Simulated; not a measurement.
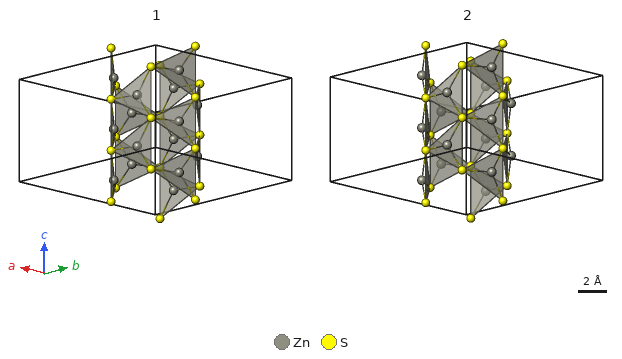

Two geometries of a wire of composition ZnS, drawn at one scale. One is the start of a relaxation, the other its converged end. Style: polyhedral. Shown: the 2 repeat of the cell, with the vacuum cut short, from a free direction.

Theory: DFT PBE, scalar-relativistic, plane waves, PAW. (plane-wave cutoff 420 eV; k-point mesh 1 × 1 × 12; occupations gaussian; smearing width 0.05 eV; no spin polarisation; cell relaxed at fixed a, b, alpha, beta, gamma; force threshold 0.02 eV/Å; at most 45 steps)

### Which of the two is the end point?

Structure 1 is the relaxed one. Case: (3,3) tube. The largest moves relative to the structure's centre, 0.30 Å, are those of S atoms. Largest moves by element: S 0.30 Å, Zn 0.20 Å. Along the periodic axis the drawn cell goes c 7.772 → 7.587 Å (−2.4 %). Among the contacts that change: S–Zn 2.198 → 2.260 Å, S–Zn 2.241 → 2.274 Å. Among the angles between lasting bonds that change: Zn–S–Zn 115.6° → 103.5°, S–Zn–S 115.6° → 123.3°, S–Zn–S 120.3° → 113.1°. After 5 accepted moves (6 points after the start) the energy has fallen by 1.492 eV per cell of the calculation. Largest force component: 1.1 eV/Å at the start, 0.01 eV/Å at the end. At 1 point the geometry stayed and the basis and grid were re-selected for the new cell (energy shift of 2.1 meV per cell of the calculation at most each time). The run took 32 s on 4 threads of AMD EPYC 9R45 96-Core Processor (Zen 5) (shared host), peak memory 1.8 GiB.
